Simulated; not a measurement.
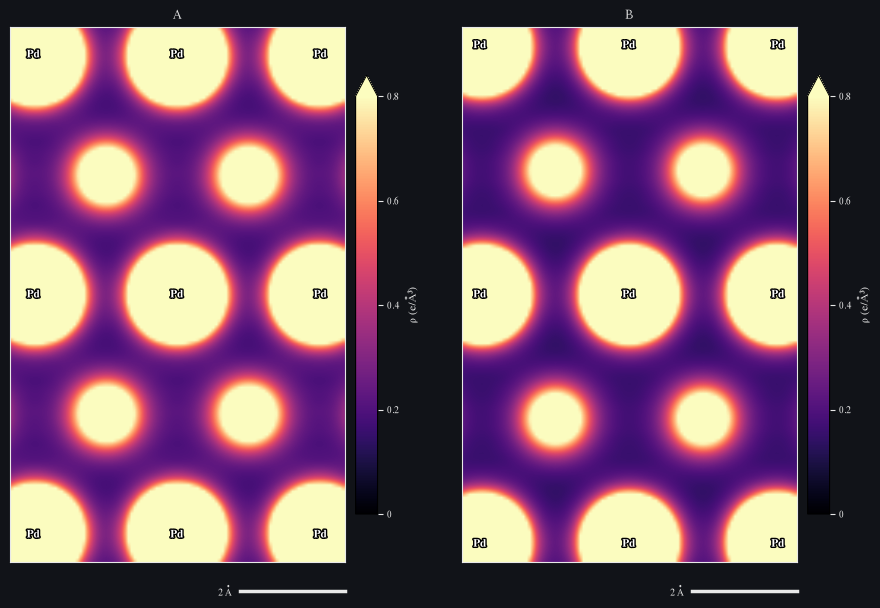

Pd. The valence charge density (pseudo) of two cells that differ in size, on the (100) plane of each (indices in the axes of the calculation cell), at one length scale and on one colour scale: B has 16.8 Å³ an atom and A 15.0.

These are results of an electronic-structure code, DFT, r2SCAN, plane waves (500 eV) with PAW, scalar-relativistic, not measurements.

The density is the valence pseudo-density of a PAW calculation; it isn't the true density close to the nuclei.

The larger cell:

```cif
data_structure
_symmetry_space_group_name_H-M 'P 1'
_symmetry_Int_Tables_number 1
_cell_length_a 2.8544
_cell_length_b 2.8544
_cell_length_c 4.7745
_cell_angle_alpha 90.000
_cell_angle_beta 90.000
_cell_angle_gamma 120.000
_cell_volume 33.69
loop_
_atom_site_label
_atom_site_type_symbol
_atom_site_fract_x
_atom_site_fract_y
_atom_site_fract_z
_atom_site_occupancy
Pd1 Pd 0.33333 0.66667 0.25000 1
Pd2 Pd 0.66667 0.33333 0.75000 1
```

The smaller cell: a = 2.749 Å, b = 2.749 Å, c = 4.598 Å, α = 90.00°, β = 90.00°, γ = 120.00°.

### What does the compression do to the bonding and the properties?

From the larger cell to the smaller, the shortest Pd–Pd contact goes from 2.85 to 2.75 Å, and the density at its midpoint from 0.24 to 0.29 e/Å³.

Timing: of two timed runs behind this (inputs of 2 atoms), the shorter took 71 s of wall time and the longer 97 s, on one thread of Intel Xeon Platinum 8259CL (Skylake/Cascade Lake). Of these: r2SCAN equation of state, 71 s. The hosts were shared with other jobs. The program was a development build.
